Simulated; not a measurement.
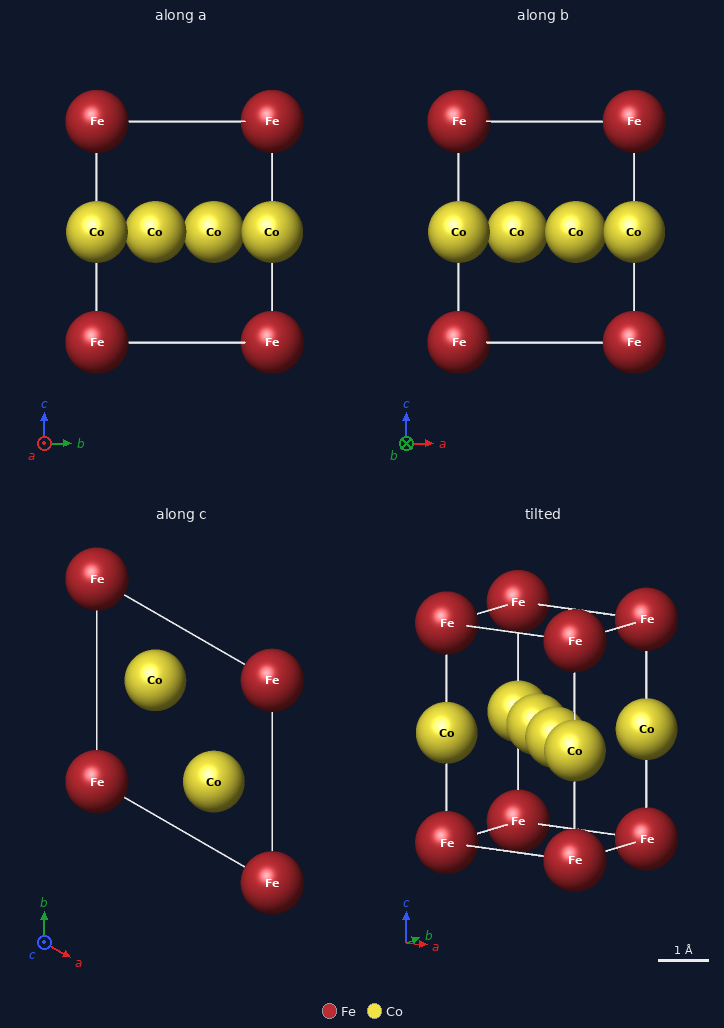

The structure above is drawn in spheres-only style and viewed along the a axis, along the b axis, along the c axis and slightly off an axis. Thin lines show the conventional unit cell, with boundary atoms drawn in all their periodic places.

Lattice parameters: a = 4.0545 Å, b = 4.0545 Å, c = 4.4256 Å, α = 90.000°, β = 90.000°, γ = 120.000°.

**Write down what is shown as a CIF with its space group and independent sites.**

```cif
data_structure
_symmetry_space_group_name_H-M 'P 6/m m m'
_symmetry_Int_Tables_number 191
_cell_length_a 4.0545
_cell_length_b 4.0545
_cell_length_c 4.4256
_cell_angle_alpha 90.000
_cell_angle_beta 90.000
_cell_angle_gamma 120.000
_cell_volume 63.00
loop_
_atom_site_label
_atom_site_type_symbol
_atom_site_symmetry_multiplicity
_atom_site_Wyckoff_symbol
_atom_site_fract_x
_atom_site_fract_y
_atom_site_fract_z
_atom_site_occupancy
Fe1 Fe 1 a 0.0000 0.0000 0.0000 1
Co1 Co 2 d 0.3333 0.6667 0.5000 1
Co2 Co 1 b 0.0000 0.0000 0.5000 1
```

Source of the structure: a random cell made by a generator, so it need not be a real form of the compound. This is the structure after a relaxation with DFT PBE, scalar-relativistic, plane waves, PAW.

The PBE cell relaxation behind this (4 atoms in its input) took 3.6 min (wall time) on one thread of Arm Neoverse V2, with a peak memory of 0.72 GiB. Launch command: `dft run input.yaml --threads 1 --pin off --max-ram 2560MiB --backend cpu --events-out ev --progress --plain --runs-dir out`. The host was shared, so the time is rough. The program was a development build.
